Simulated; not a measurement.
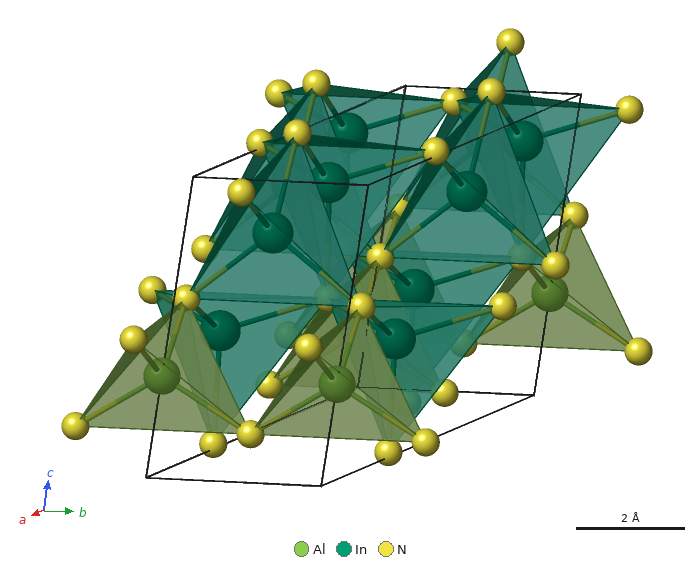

The figure gives a polyhedral picture of the atoms, viewed slightly off an axis. Lines trace the edges of the conventional unit cell. A few atoms beyond the faces are included.

AlIn3N4, space group Cm (No. 8), a = 12.60 Å, b = 3.42 Å, c = 5.95 Å, α = 90.00°, β = 117.86°, γ = 90.00°.

Level of theory: difference of finished runs, DFT, PBE, plane waves, PAW. Settings were a 420 eV plane-wave basis.

Classify it as metallic or gapped, with the value.

Answer. A semiconductor at this level, with a gap of 0.41 eV.

Its origin is a structure type filled with these elements by a generator (whether the compound takes this form wasn't checked). Earlier steps of the study, as a rule a relaxation of our own, may have changed the cell and positions, so they can lie some per cent off the listed ones. A calculation with the program used it as input.
